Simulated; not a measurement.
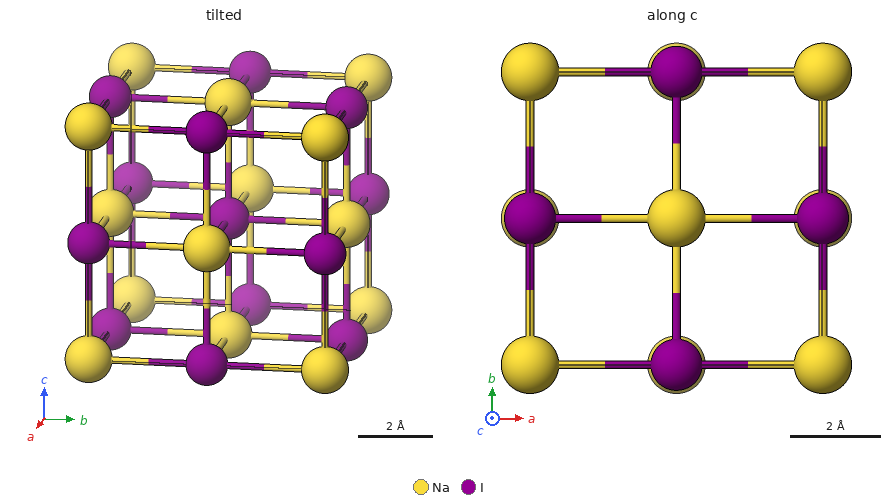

Ball-and-stick representation of a periodic structure, projected slightly off an axis and along the c axis. The edges of the conventional unit cell are marked. Cell: a = 6.52 Å, b = 6.52 Å, c = 6.52 Å, α = 90.00°, β = 90.00°, γ = 90.00°.

Provenance: a structure based on an entry of the Crystallography Open Database. Earlier steps of the study may have refined or changed the cell and positions. A calculation with the program used it as input.

### In words:

The material is NaI. It is face-centred cubic, space group Fm-3m (No. 225). In terms of structure types, this is rock salt (NaCl type). With Z = 4, the cell contains 4 Na, 4 I. Na is coordinated by six I in an octahedral arrangement at about 3.3 Å. Each I atom has six Na in an octahedral arrangement at about 3.3 Å around it. The bonds build a three-dimensional framework.

Computational set-up: unnamed code, DFT PBE, scalar-relativistic, plane waves, PAW, E_cut = 420 eV, k-points about 0.28 Å⁻¹ apart, Gaussian smearing of 0.02 eV, no spin polarisation.

### How large a gap does the method give, if there is one?

An insulator at this level, with a gap of 3.58 eV, direct.

### Give the Bader charge of each element.

Na +0.85 e; I -0.85 e.

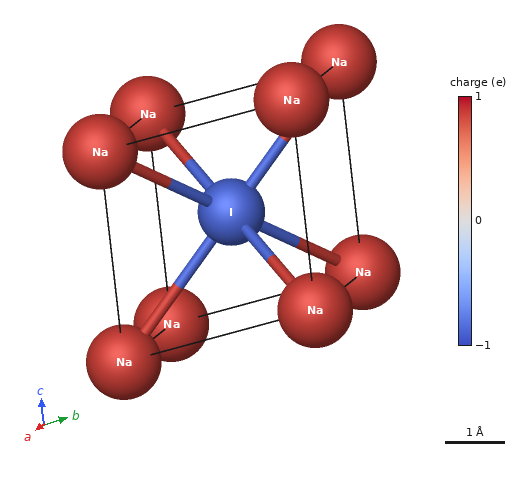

The atoms coloured by those charges. The run's cell of 2 atoms is drawn, so axes and origin can differ from the first picture.

### Does the calculation find this structure at rest?

Yes. All forces vanish to within 0.01 eV/Å. The pressure is 0.0 GPa, close to zero.

The PBE single point behind this (2 atoms in its input) took 20 s (wall time) on one thread of Arm Neoverse N1, with a peak memory of 0.32 GiB. The command was `dft run input.yaml --threads 1 --pin off --max-ram 2560MiB --backend cpu --events-out ev --progress --plain --runs-dir out`. The host was shared, and the program was a development build.
